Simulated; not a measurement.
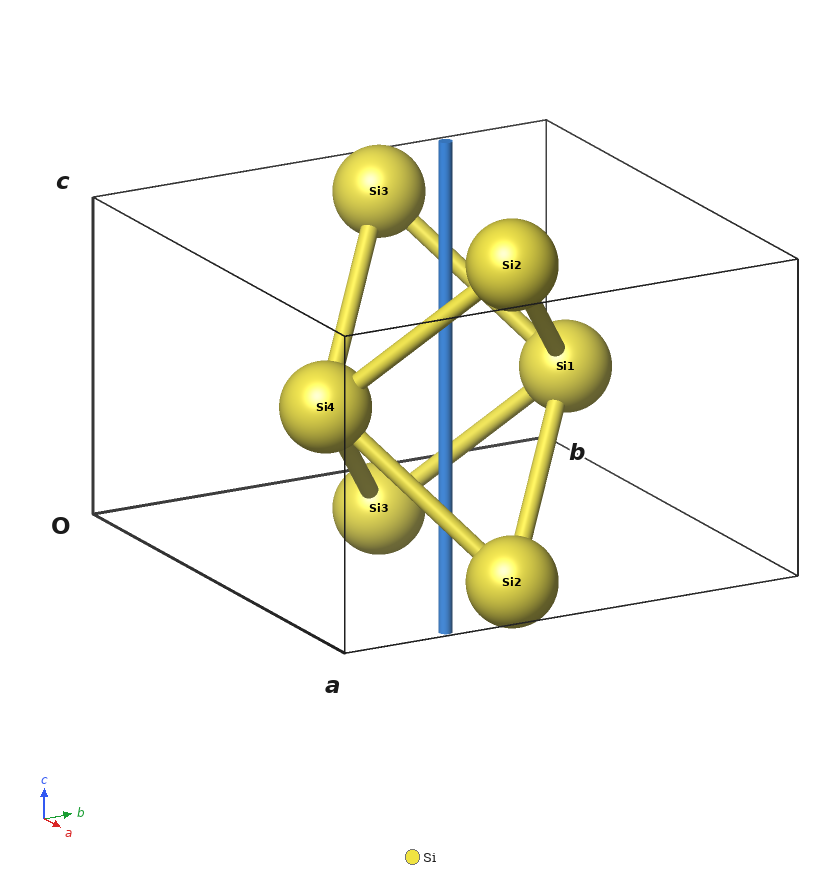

The coloured rod is the axis of a symmetry operation of the crystal. Crystal: Si, the geometry relaxed with the program, DFT PBE, scalar-relativistic, plane waves, PAW; the starting structure was generated, so it need not be a known form of this composition. All values are computed from the atomic coordinates in the standard setting (tolerance 0.002 Å).

a = 5.099 Å, b = 5.099 Å, c = 3.276 Å, α = 90.00°, β = 90.00°, γ = 90.00°.

| atom | x | y | z |
| --- | --- | --- | --- |
| Si1 | 0.5000 | 0.7647 | 0.5000 |
| Si2 | 0.7647 | 0.5000 | 0.0000 |
| Si3 | 0.2353 | 0.5000 | 0.0000 |
| Si4 | 0.5000 | 0.2353 | 0.5000 |

Take the operation x, y, z → −y+1, x, z+1/2.

### What kind of operation is it, and where does it lie?

It is a 4₂ screw rotation with translation (0, 0, 1/2), about the line along [0 0 1] through (1/2, 1/2, 1/2).

### Onto which atom does it carry each atom (up to whole multiples of a, b and c)?

Si1 → Si3, Si2 → Si1, Si3 → Si4, Si4 → Si2.

Run time: the PBE cell relaxation behind this (4 atoms in its input) needed 50 s on one thread of AMD EPYC 7R43 (Zen 3), with a peak memory of 0.5 GiB. The host was shared, and the program was a development build.
